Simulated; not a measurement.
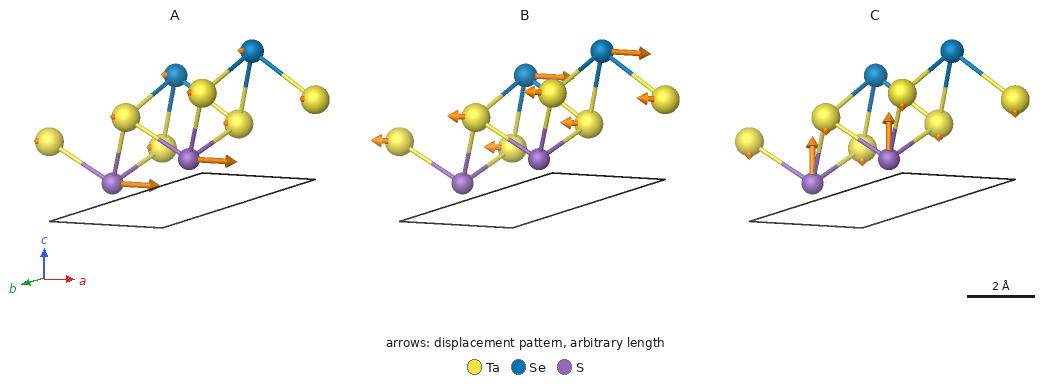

Three optical modes of a free-standing layer of TaSeS (a generated structure) at the zone centre, in no order (one member of each degenerate set). The orange arrows are the displacements of the atoms (eigenvector over the root of the mass), of arbitrary overall length and sign. The picture is a ball-and-stick view of the 1 × 2 repeat of the cell, outlined in the plane, without the vacuum, seen from a free direction.

These are results of an electronic-structure code, DFT PBE, scalar-relativistic, plane waves, PAW, not measurements. Set-up: plane-wave cutoff 420 eV; k-point mesh 18 × 18 × 1; occupations fermi dirac; smearing width 0.15 eV; no spin polarisation.

The frequencies depend somewhat on the k-mesh and the smearing.

Order them from the lowest to the highest frequency (imaginary ones first).

Answer. B (138 cm⁻¹), A (233 cm⁻¹), C (346 cm⁻¹). B, E: The S atoms hardly move; the Se sublattice moves against the Ta sublattice, along a of the drawn cell; the kinetic energy is shared as Se 69 %, Ta 31 %. A, E: The S sublattice moves against the Se and Ta sublattices, along a of the drawn cell; the kinetic energy is shared as S 89 %, Ta 7 %, Se 4 %. C, A₁: The Se atoms hardly move; the S sublattice moves against the Ta sublattice, along c of the drawn cell; the kinetic energy is shared as S 85 %, Ta 15 %. The crystal is metallic in this run.

Limits of the set-up: the cell has an odd number of electrons but was run without spin polarisation; an odd number of electrons was run without spin polarisation, which fails if the electron would localise.

The PBE phonon run behind this needed 11 min of wall time on one thread of Intel Xeon Platinum 8259CL (Skylake/Cascade Lake), with a peak memory of 2.2 GiB. The command was `dft run input.yaml --threads 1 --pin off --max-ram 3072MiB --backend cpu --events-out ev --progress --plain --runs-dir out`. The host was shared, so the time is rough. The program was a development build.
